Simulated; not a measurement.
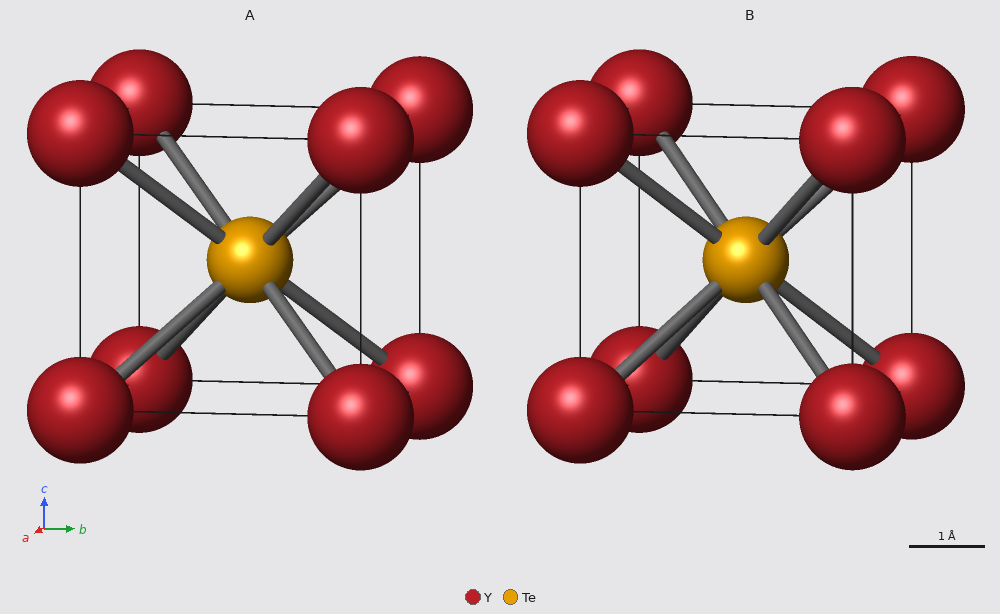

Two geometries of solid YTe (built on the CsCl type): one is the relaxed structure, the other was perturbed away from it. A ball-and-stick model of the cell of the calculation, seen slightly off an axis.

These are results of an electronic-structure code, DFT PBEsol, scalar-relativistic, plane waves, PAW, not measurements. Settings: plane-wave cutoff 420 eV; k-point mesh 8 × 8 × 8; occupations gaussian; smearing width 0.05 eV; no spin polarisation.

Which one is perturbed?

Structure A is the perturbed one. The cell is strained by +3.0 % along b and none across it (volume +3.0 %), the atoms keeping their fractional coordinates. No relaxation follows. It costs 10.0 meV per atom. Pressure: 0.0 GPa before, −2.0 GPa after. The principal stresses (compression positive) are −4.0 GPa along b and −0.9 GPa across it. All forces vanish by symmetry. Some distances before and after: Te–Y 3.227 → 3.260 Å. The space group (tolerance 0.01 Å) goes from Pm-3m (No. 221) to P4/mmm (No. 123).

Wall times with 2 atoms in the input: PBEsol single point, 1.9 s; PBEsol elastic-constant run, 9.6 s. They ran on 4 threads (processor not recorded). This isn't a like-for-like benchmark. The program was a development build.
